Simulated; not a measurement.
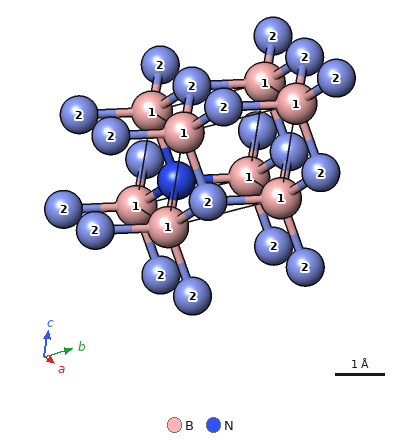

*The input geometry (ball-and-stick view of the cell of the calculation, seen slightly off an axis; neighbours outside the cell are drawn fainter; atoms are numbered from 1 in the order of the input).*

**BN: band-structure calculation**

BN (2 atoms in the cell), computed with DFT, r2SCAN, plane waves, PAW, no spin polarisation.

The structure was built on a prototype by a generator. The geometry comes from this level: r2SCAN (a point of a series of strains). It belongs to a series of runs on one base structure; here: shear_111 strain -1.4%. Figures and captions count atoms from 1; the log counts them from 0 in places.

### Output
```
scf.n_extra_bands = 4 over 4 filled bands (N_el = 8.0): the run solves 8 bands
Engine: dft, aarch64-unknown-linux-gnu
Pseudopotentials: kind: paw
Pseudopotential: B, paw, valence charge 3, recommended cutoff 500 eV (meta_gga), B.paw
Pseudopotential: N, paw, valence charge 5, recommended cutoff 500 eV (meta_gga), N.paw
Functional definition: r2SCAN
  parameter k0 = 0.174
  parameter k1 = 0.065
  parameter a1 = 4.9479
  exchange = r2scan_x(k0 = k0, k1 = k1, a1 = a1)
  correlation = r2scan_c
Crystal: 2 atoms, lattice volume = 11.599 Å³
Basis set: ecut = 500 eV, 301 PW (Γ), exchange–correlation on 80×80×80 points (64 copies of the dense FFT grid, shifted against one another)
Bands: 8, of which v1, the nominal top of the filled ones, is band 4 counted from 1 (3 counted from 0)
Symmetry: 6 space group operations
Space group: R3m (ITA 160), of the structure as read, at distance tolerance 2.3e-5 Å
k-points: 189 of 1728 (time reversal used)
Non-local potential: B, projectors of the file, l = 0: 2, l = 1: 2, l = 2: 1
Non-local potential: N, projectors of the file, l = 0: 2, l = 1: 2, l = 2: 1
PAW form: soft (Blöchl's): semilocal exchange-correlation on the pseudo side does not see the compensation charge
PAW frozen core: B, regenerated for the run's functional (the file was generated under x = pbe(κ = 0.804, μ = 0.2195149727645171), c = pbe(β = 0.06672455060314922))
PAW frozen core: N, regenerated for the run's functional (the file was generated under x = pbe(κ = 0.804, μ = 0.2195149727645171), c = pbe(β = 0.06672455060314922))
PAW one-centre angular grid: B, 302 points (default); XC on 160 Gauss nodes
PAW one-centre angular grid: N, 302 points (default); XC on 160 Gauss nodes
Initial density: superposition of atomic densities (neutral atoms: chi_scale 0, normalization atom), corrected by the library's trained network
Initial wavefunctions: pseudopotential atomic-orbital guess
Functional: x = r2scan, c = r2scan; τ floored in thin density (d = 2e-4 eV/Å³)
SCF iter   1: F=—  HF=-543.905248 eV  |F-HF|=—  |Δ(HF+E_count)|=         —  Δρ=1.16e-2  dr2=1.17e-2  dr2_τ=3.41e-1  ethr=1.77e-3  ⟨swp⟩=4.0  Hψ=8717  notcnv=0  defer=276
preconditioner: auto → none  [insulator: Δε(μ)=4.903 eV  Ē_g=21.581 eV  n_scr=0 (ndim 8)  ℏωp=30.8 eV  f_vac=0.000  ε∞_Penn≈3.0]
SCF iter   2: F=—  HF=-543.999343 eV  |F-HF|=—  |Δ(HF+E_count)|=   9.41e-2  Δρ=6.60e-3  dr2=1.89e-3  dr2_τ=2.10e-4  ethr=1.46e-4  ⟨swp⟩=2.0  Hψ=4182  notcnv=0  defer=356
SCF iter   3: F=—  HF=-543.999580 eV  |F-HF|=—  |Δ(HF+E_count)|=   2.37e-4  Δρ=1.43e-3  dr2=8.62e-5  dr2_τ=2.78e-5  ethr=2.36e-5  ⟨swp⟩=3.0  Hψ=2426  notcnv=0  defer=372
SCF iter   4: F=—  HF=-543.999593 eV  |F-HF|=—  |Δ(HF+E_count)|=   1.27e-5  Δρ=1.47e-4  dr2=1.17e-6  dr2_τ=1.40e-7  ethr=1.08e-6  ⟨swp⟩=2.0  Hψ=2178  notcnv=0  defer=372
SCF iter   5: F=—  HF=-543.999593 eV  |F-HF|=—  |Δ(HF+E_count)|=   1.38e-7  Δρ=5.54e-5  dr2=2.92e-7  dr2_τ=1.35e-8  ethr=1.46e-8  ⟨swp⟩=2.5  Hψ=2243  notcnv=0  defer=372
SCF iter   6: F=-543.999593 eV  HF=-543.999593 eV  |F-HF|=6.73e-10  |Δ(HF+E_count)|=   3.67e-9  Δρ=8.03e-6  dr2=4.37e-9  dr2_τ=1.99e-10  ethr=1.25e-9  ⟨swp⟩=6.1  Hψ=7973  notcnv=0
SCF 1 converged in 6 iterations: F = -543.999593 eV  dr2 = 4.37e-9
  greatest PAW one-centre occupation: 0.798 electrons in one spin orbital (limit 2), on the N atom at site 1 (counted from 0), in its partial waves of l = 0
```

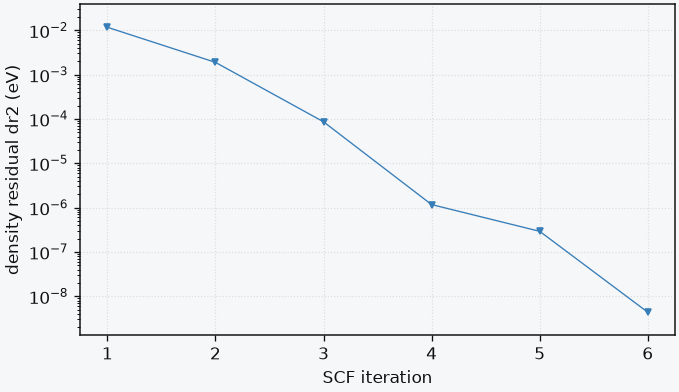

*Convergence of the self-consistent field: density residual dr2 against the SCF iteration.*

The residual falls at every step.

```
NSCF: frozen V_eff on 6 k-points
SCF converged after 6 iterations
Free energy (F): -543.999593 eV
Harris-Foulkes:  -543.999593 eV  (|F-HF|=6.73e-10)
Internal energy: -543.999593 eV  (E = F + TS)
E sigma→0 (E₀):  -543.999593 eV
Fermi energy:    11.348342 eV
--- Per-component energies (eV) ---
  E_band       = 23.533034
  E_kinetic    = 187.007394
  E_local      = -173.488081  (includes V_loc(G=0)·N_el)
  E_nonlocal   = 56.015980
  E_hartree    = 49.188104
  E_xc         = -92.571785
  E_vxc        = -128.131925  (∫ρ·V_xc dr)
  E_paw        = -209.570337  (= ΣΔE_a)
  E_vpaw       = -23.257147  (= ΣTr[D̂ρ^β])
  E_aug_tail   = 0.000019  (compensation charges beyond the density's cutoff)
  E_vtau       = 7.011335  (kinetic-family band-sum trace: ∫τ·v_τ [+ j·A + Jᵃ·Aᵃ] dr)
  E_ewald      = -360.532880
  E_core_change = -0.048007  (= ΣΔE_core)
  E_smearing   = -0.000000  (= −TS)
  E_closure    = 0.000000  (closes the sum)
  Σ components = -543.999593   (vs F -543.999593, Δ=0.00e0)
--- Forces (eV/Å), atoms counted from 1 ---
  atom   1  B     -0.00008391    -0.00008391    -0.00008391
  atom   2  N      0.00008341     0.00008341     0.00008341
  max |Σ_I F_I| component: 4.97e-7 eV/Å
--- Stress (GPa, compression-positive) ---
        5.572186       4.395338       4.395338
        4.395338       5.572186       4.395338
        4.395338       4.395338       5.572186
  P = ⅓ Tr σ = 5.5722 GPa (55.722 kbar)
--- Band table (eV; the first three rows and the last of 189) ---
  k-point 0: bands = ["-10.1977", "11.2770", "11.2770", "11.3483", "20.8361", "20.8361", "21.1264", "22.7089"]
  k-point 1: bands = ["-10.0215", "10.3107", "11.0938", "11.1528", "21.0996", "21.1261", "21.4735", "23.2272"]
  k-point 2: bands = ["-9.4999", "8.0801", "10.6465", "10.6916", "21.5179", "21.8034", "22.1491", "24.5897"]
  k-point 188: bands = ["-5.6962", "0.0932", "9.1421", "9.1421", "22.0580", "22.8006", "22.8006", "27.9136"]
```

### File bands.tsv
```
# k_distance	band_0	band_1	band_2	band_3	band_4	band_5	band_6	band_7
# fermi_ev = 11.348342
# lock_threshold_ev = 1e-6
# [0, 0, 0] at k_distance = 0.000000
# [-0.5, -0.5, 0] at k_distance = 1.748639
# [-0.375, -0.375, 0.25] at k_distance = 2.369684
# [-0.375, 0, 0.375] at k_distance = 3.438876
# [0, 0, 0.5] at k_distance = 4.508069
# [-0.5, -0.25, 0.25] at k_distance = 5.750158
# levels_relative_to = fermi_ev
# free_energy_ev = -543.999593
# largest_residual_norms_ev = 2.612e-4 2.586e-4 3.170e-4 2.184e-4 4.796e-4 9.695e-4 8.679e-4 1.148e-3
0.000000	-21.546071	-0.071362	-0.071362	0.000000	9.487786	9.487786	9.778070	11.360584
1.748639	-15.722454	-9.485292	-5.320917	-5.137248	4.967724	9.902755	19.513350	19.529964
2.369684	-15.623698	-8.641986	-8.065214	-4.428800	7.423592	13.980975	17.145710	18.108326
3.438876	-15.677867	-8.664202	-8.108697	-4.276639	7.636936	13.670058	17.171445	18.197208
4.508069	-17.206362	-11.305520	-2.060798	-2.053084	11.019814	11.480247	11.760747	16.550916
5.750158	-15.419140	-8.097409	-7.383799	-6.846096	10.376849	14.396979	15.565509	15.843248
```

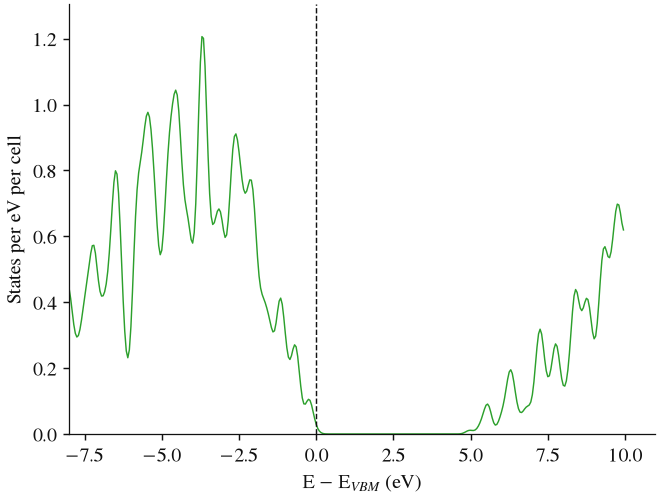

*Density of states (the curve is built from the levels of the k mesh with Gaussians 0.3 eV wide, which also blur the band edges), with energies from the valence-band top.*

There is a gap of 4.97 eV on the k-point mesh. Small ripples come from the finite k-point mesh.

The run was set up as follows.

### Input file
```yaml
crystal:
  lattice:
    - [-0.0162434291, 1.7885820244, 1.7885820244]
    - [1.7885820244, -0.0162434291, 1.7885820244]
    - [1.7885820244, 1.7885820244, -0.0162434291]
  atoms:
    - { symbol: B, position: [-9.93362e-05, -9.93362e-05, -9.93362e-05] }
    - { symbol: "N", position: [0.2500993362, 0.2500993362, 0.2500993362] }
kpoints:
  mp_grid: { grid: [12, 12, 12] }
  band_path:
    path:
      - [0.0, 0.0, 0.0]
      - [-0.5, -0.5, 0.0]
      - [-0.375, -0.375, 0.25]
      - [-0.375, 0.0, 0.375]
      - [0.0, 0.0, 0.5]
      - [-0.5, -0.25, 0.25]
    npoints: 1
hamiltonian:
  xc: r2scan
scf:
  occupations: { method: fixed }
  n_extra_bands: 4
output:
  forces: true
  stress: true
  eigenvalues: true
```

### Summary

```tsv
quantity	value
outcome	converged
space group (tolerance 0.01 Å)	R3m (160)
electrons treated	8
free energy	−543.9996 eV
Fermi energy	11.348 eV
gap on the k-point mesh	4.97 eV
pressure	5.57 GPa
largest force (length of the vector)	under 0.001 eV/Å
hardware	4 threads of an Arm (aarch64) CPU, shared host
wall time	1.6 s (CPU time 5.7 s)
peak memory	0.33 GiB
```

The cell is under a pressure of 5.6 GPa at this level, so it is not at its volume of zero pressure.
